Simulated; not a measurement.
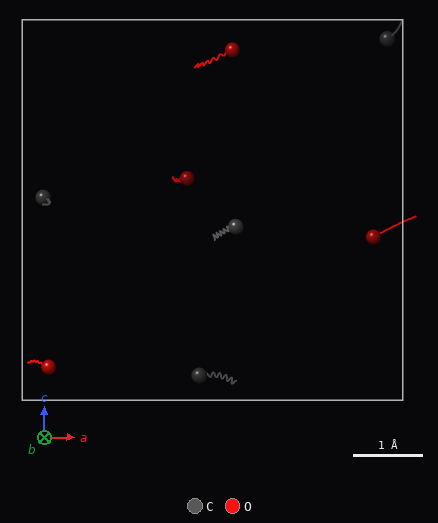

A Born-Oppenheimer molecular dynamics run of an 8-atom cell of CO, 90 fs long. Lines trace each atom's path, in the colour of its element; spheres stand at the starting positions. Seen along the b axis in the simulation cell.

Computed with DFT, PAW plane waves, PBE. Settings: plane-wave cutoff 420 eV; k-point mesh 3 × 3 × 3; cold smearing 0.15 eV; constant energy (NVE); velocities drawn for 300 K; time step 3 fs.

What do the traces tell about the motion?

Root-mean-square distances from the starting positions over the second half, with the common drift of all atoms taken out: O 0.44 Å, C 0.36 Å. The heavy atoms stay within a fraction of a molecule's size of their starting places; so short a run doesn't tell a liquid from a solid. The mean temperature in the second half is 489 K (standard deviation 158 K). It is well above the start because potential energy is released as heat. The potential energy in the second half lies on average 38.7 meV per atom below the first frame. The total energy moves between −33 and 0 meV per atom from its start, in jumps that begin near 0 fs. That is too much for reliable dynamics. The time step of 3 fs is long for the fastest vibrations here (lightest element carbon).

The run took roughly 4 core-minutes on a shared host.
